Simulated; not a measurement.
**Energy of Cu along an even scaling of the cell**

System: Cu (P6/mmm, 3 atoms in the cell).
Method: DFT, BLYP, plane waves (420 eV) with PAW, scalar-relativistic, no spin polarisation.

The 5 runs differ only in the geometry, by an even scaling of the cell at fixed fractional positions.

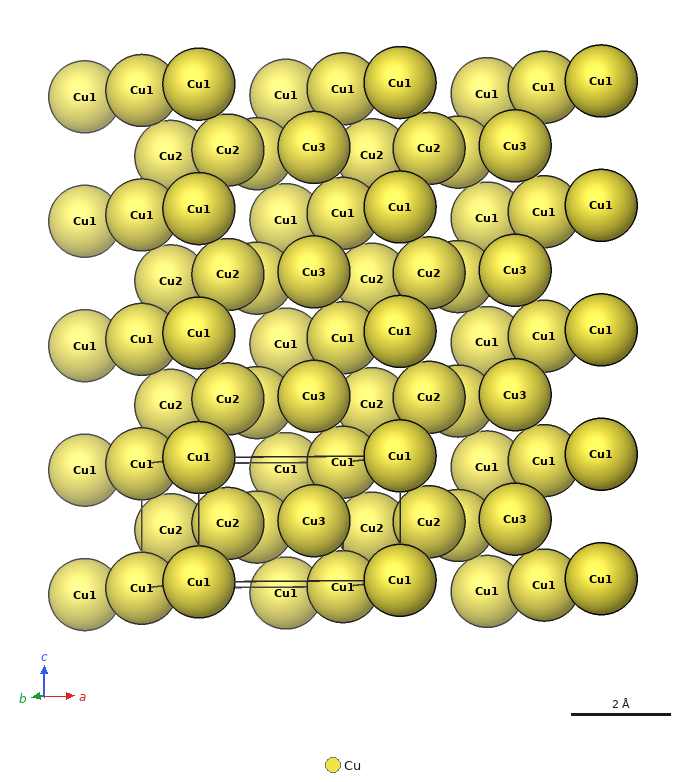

Figure 1. The structure of run 3 (spheres-only view of the cell of the calculation, repeated 2 × 2 × 4, seen at an oblique angle; atoms are numbered from 1 in the order of the input).

### Input of run 3
```yaml
crystal:
  lattice:
    - [4.2110313054, 0.0, 0.0]
    - [-2.1055156527, 3.6468600866, 0.0]
    - [0.0, 0.0, 2.5282732601]
  atoms:
    - { symbol: Cu, position: [1.0, 1.0, 0.0] }
    - { symbol: Cu, position: [0.3333333333, 0.6666666667, 0.5] }
    - { symbol: Cu, position: [0.6666666667, 0.3333333333, 0.5] }
hamiltonian:
  xc: blyp
  pseudopotentials:
    kind: paw
    paw:
      Cu: "pseudopotentials/Cu.paw"
basis:
  ecutwfc: 420
  fft_grid_basis: typed
kpoints:
  mp_grid: { grid: [10, 10, 14], shift: [0, 0, 0] }
magnetization:
  spin_polarized: false
scf:
  occupations: { method: fermi_dirac, width: 0.1 }
  lower_state_search: "off"
output:
  stress: true
```

Run 2 differs from it as follows:
```diff
-    - [4.2110313054, 0.0, 0.0]
-    - [-2.1055156527, 3.6468600866, 0.0]
-    - [0.0, 0.0, 2.5282732601]
+    - [4.0956019945, 0.0, 0.0]
+    - [-2.0478009972, 3.546895371, 0.0]
+    - [0.0, 0.0, 2.4589703224]
```

### Results, with one run withheld

| run | volume per atom (Å³) | free energy per atom, from the lowest run given (meV) | pressure (GPa) |
| --- | --- | --- | --- |
| 1 | 11.389 | 82.70 | 19.42 |
| 2 | 11.907 | ? | ? |
| 3 | 12.942 | 0.00 | 0.01 |
| 4 | 13.978 | 24.14 | −6.91 |
| 5 | 14.495 | 50.43 | −9.26 |

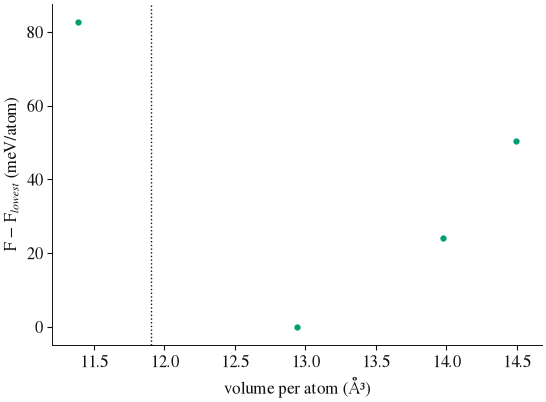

Figure 2. Free energy per atom of the runs given; the dotted line marks run 2.

What should run 2 give?

A quadratic polynomial in V^(−2/3) (the Birch–Murnaghan form), fitted to the 4 runs given, misses them by at most 0.55 meV per atom. With x = V^(−2/3) − 0.17988 Å⁻², it reads F = 0.68404 − 739.01 x + 3.0437e+05 x² (meV per atom). At run 2 it gives 34.98 meV per atom, and the run itself gives 33.60. The slope of the fit gives a pressure −dF/dV of 11.19 GPa there, and the run prints 11.31 GPa. The two needn't agree exactly: the fit is approximate, and the printed stress carries an error of its own. The fit has its minimum at 12.976 Å³ per atom, where V d²F/dV² gives 110 GPa. Cell shape and fractional positions are held, so this is the stiffness under even scaling; the relaxed bulk modulus wasn't computed.

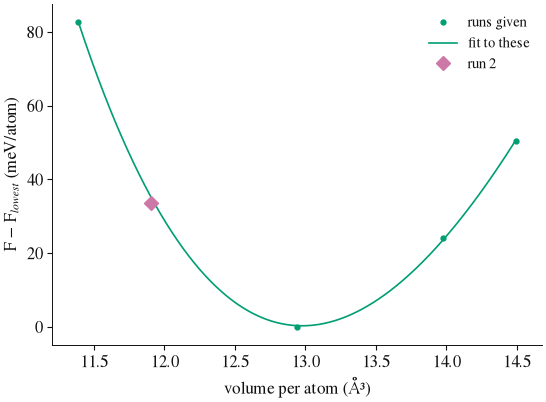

Figure 3. The fit and the withheld run.

### Output, shortened to warnings, some set-up lines, iterations and results (run 2)
```
Basis set: ecut = 420 eV, 681 PW (Γ), exchange–correlation on 60×60×36 points (8 copies of the dense FFT grid, shifted against one another)
Symmetry: 24 space group operations
k-points: 112 of 1400
Initial density: superposition of atomic densities (neutral atoms: chi_scale 0, normalization atom), corrected by the library's trained network
[...]
SCF iter   1: F=—  HF=-19902.290035 eV  |F-HF|=—  |Δ(HF+E_count)|=         —  Δρ=2.06e-2  dr2=1.06e-1  ethr=1.77e-3  ⟨swp⟩=5.0  Hψ=11976  notcnv=0
SCF iter   2: F=—  HF=-19902.277978 eV  |F-HF|=—  |Δ(HF+E_count)|=   1.21e-2  Δρ=9.82e-3  dr2=2.84e-2  ethr=1.87e-4  ⟨swp⟩=2.0  Hψ=4883  notcnv=0  defer=6
SCF iter   3: F=—  HF=-19902.273874 eV  |F-HF|=—  |Δ(HF+E_count)|=   4.10e-3  Δρ=3.53e-3  dr2=2.82e-3  ethr=4.98e-5  ⟨swp⟩=1.0  Hψ=3682  notcnv=0  defer=6
SCF iter   4: F=—  HF=-19902.273186 eV  |F-HF|=—  |Δ(HF+E_count)|=   6.88e-4  Δρ=4.42e-4  dr2=2.40e-5  ethr=4.95e-6  ⟨swp⟩=2.0  Hψ=5459  notcnv=0  defer=6
SCF iter   5: F=—  HF=-19902.273281 eV  |F-HF|=—  |Δ(HF+E_count)|=   9.51e-5  Δρ=4.64e-4  dr2=4.02e-5  ethr=4.20e-8  ⟨swp⟩=2.0  Hψ=6846  notcnv=0  defer=6
SCF iter   6: F=—  HF=-19902.273270 eV  |F-HF|=—  |Δ(HF+E_count)|=   1.11e-5  Δρ=6.72e-5  dr2=8.43e-7  ethr=4.20e-8  ⟨swp⟩=2.0  Hψ=5982  notcnv=0  defer=6
SCF iter   7: F=-19902.273270 eV  HF=-19902.273270 eV  |F-HF|=1.30e-8  |Δ(HF+E_count)|=   2.03e-7  Δρ=4.89e-6  dr2=3.19e-9  ethr=1.75e-10  ⟨swp⟩=5.0  Hψ=15674  notcnv=0
SCF 1 converged in 7 iterations: F = -19902.273270 eV  dr2 = 3.19e-9
SCF converged after 7 iterations
Free energy (F): -19902.273270 eV
Harris-Foulkes:  -19902.273270 eV  (|F-HF|=1.30e-8)
Internal energy: -19902.242656 eV  (E = F + TS)
E sigma→0 (E₀):  -19902.257963 eV
Entropy (-TS):   -0.030614 eV (-10.205 meV/atom)
Fermi energy:    17.096453 eV
--- Per-component energies (eV) ---
  E_band       = -1060.961140
  E_kinetic    = 902.809105
  E_local      = -12226.369649  (includes V_loc(G=0)·N_el)
  E_nonlocal   = 1157.160375
  E_hartree    = 5402.031958
  E_xc         = -265.104990
  E_vxc        = -341.133989  (∫ρ·V_xc dr)
  E_paw        = -5025.450885  (= ΣΔE_a)
  E_vpaw       = -1357.492403  (= ΣTr[D̂ρ^β])
  E_aug_tail   = 0.000752  (compensation charges beyond the density's cutoff)
  E_ewald      = -9847.320730
  E_core_change = 0.001408  (= ΣΔE_core)
  E_smearing   = -0.030614  (= −TS)
  E_closure    = 0.000000  (closes the sum)
  Σ components = -19902.273270   (vs F -19902.273270, Δ=0.00e0)
--- Stress (GPa, compression-positive) ---
       11.528723       0.000000       0.000000
        0.000000      11.528723       0.000000
        0.000000       0.000000      10.873462
  P = ⅓ Tr σ = 11.3103 GPa (113.103 kbar)
```

Run times: 5 timed runs behind this (BLYP equation of state; inputs of 3 atoms) took 3.5 to 4.3 s of wall time each (median 3.8 s), on 2 threads of Arm Neoverse V1. The hosts were shared, so the times are rough. The program was a development build.
